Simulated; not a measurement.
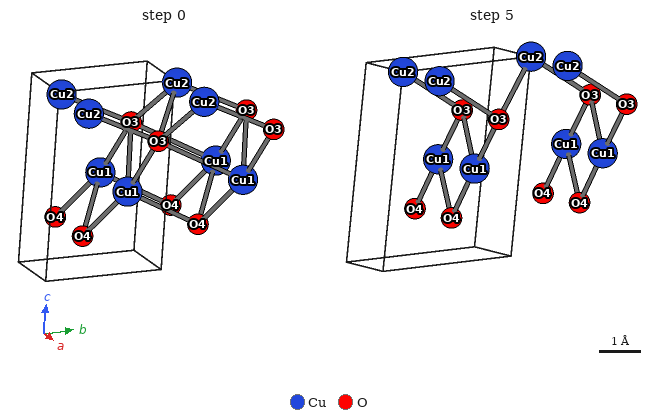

The structure of solid CuO (a generated structure, set up in P1) (coarse preliminary run) before (left) and after (right) a relaxation, at one scale.

The picture is a ball-and-stick view of the cell of the calculation, reduced to other axes, repeated 2 × 2 × 1 with one cell outlined, seen slightly off an axis. Lengths and directions refer to the drawn axes.

Computed with DFT PBE, scalar-relativistic, plane waves, PAW.

The input:
```yaml
crystal:
  lattice:
    - [-2.1117873697, 0.0049009756, -2.100010856]
    - [-2.1147304079, -2.1303556274, 0.0078440137]
    - [-4.2276557331, 2.120706531, 2.0991908741]
  atoms:
    - { symbol: Cu, position: [0.5340342192, 0.4676922083, 0.5074018828] }
    - { symbol: Cu, position: [0.9729792849, 0.9649105688, 1.018789396] }
    - { symbol: O, position: [0.2377953434, 0.29193343, 0.2269471713] }
    - { symbol: O, position: [0.7551911525, 0.7754637929, 0.74686155] }
basis:
  ecutwfc: 420
kpoints:
  mp_grid: { grid: [12, 12, 12] }
hamiltonian:
  xc: pbe
scf:
  occupations: { method: gaussian, width: 0.2 }
  lower_state_search: "off"
output:
  forces: true
  stress: true
  eigenvalues: true
relax:
  adjacent_minimum: "off"
  f_tol: 0.025
  max_steps: 60
  cell: { stress_tol: 0.25 }
```

Launched with:
```bash
dft run input.yaml --threads 1 --pin off --max-ram 2560MiB --backend cpu --events-out ev --progress --plain --runs-dir out
```

### Summarise the run.

The run was cut off at its time limit before the relaxation converged, so the last structure is only a point on the way. Over 5 geometry steps the energy falls by 0.686 eV per cell of the calculation. The largest force component goes from 1.7 to 0.28 eV/Å. Pressure: 7.42 GPa at the start and 1.56 GPa at the end. The largest move relative to the cell is that of O4, 0.65 Å along +b. Largest moves by element: O 0.65 Å, Cu 0.16 Å. Cell: a 2.978 → 2.986 Å (+0.2 %), b 3.000 → 3.360 Å (+12.0 %), c 5.156 → 5.577 Å (+8.2 %), α 73.7° → 70.4°, β 73.6° → 66.1°, γ 60.3° → 53.9°. Volume +8.4 %. Near-neighbour distances that change, for instance: Cu2–O3 2.000 → 2.886 Å, Cu1–O4 1.984 → 2.721 Å, Cu2–O4 2.224 → 2.875 Å, Cu2–O4 (another image) 2.309 → 1.928 Å. Near contacts open: Cu1–O4 (1.98 → 2.72 Å), Cu2–O3 (2.00 → 2.89 Å). Among the angles between lasting bonds that change: Cu1–O4–Cu2 170.9° → 144.2°, Cu1–O4–Cu2 88.6° → 112.5°, Cu1–O3–Cu2 167.2° → 144.2°. The space group stays P1 (No. 1). The run took 6 min on 1 thread of Intel(R) Xeon(R) 6975P-C (Granite Rapids), with other jobs on the host, peak memory 1 GiB.
